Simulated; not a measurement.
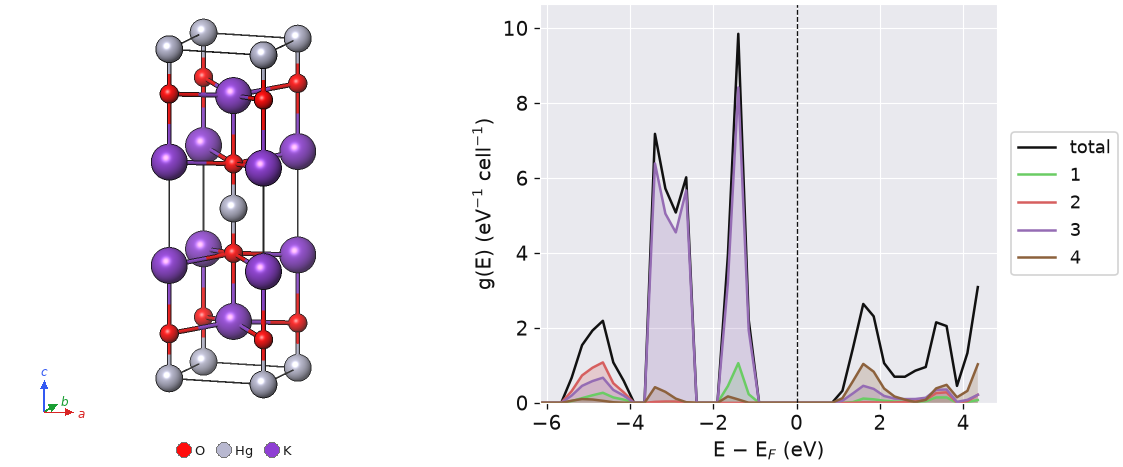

Density of states, beside the structure. Energies are counted from the Fermi level. The partial curves are projected on Löwdin-orthogonalised atomic shells; they sum to less than the total at higher energies, where shells without a projector contribute.

The material is K2HgO2, space group I4/mmm, 5 atoms in the cell; a = 4.06 Å, b = 4.06 Å, c = 7.36 Å, α = 73.98°, β = 73.98°, γ = 90.00°.

Computed with an electronic-structure code: DFT with PBE, PAW plane waves, no spin polarisation, 7×7×7 k mesh.

> Assign each number in the legend. The candidates: Hg 5d, Hg 6s, K 4s, O 2p.

1 is Hg 5d; 2 is Hg 6s; 3 is O 2p; 4 is K 4s.

> Metal or insulator, going by the density of states?

There is a gap; over the k points computed it is 2.23 eV.

The structure was built from a prototype or by substitution, so it need not be a known phase. The atoms aren't at rest in this cell (largest force 3.9 eV/Å), so the relaxed material can differ. The cell is at 7 GPa in this functional. Spin-orbit coupling is left out, which matters for Hg.

Run time: the run behind this (5 atoms in its input) took 26 s (wall time) on one thread (processor not recorded). The program was a development build.
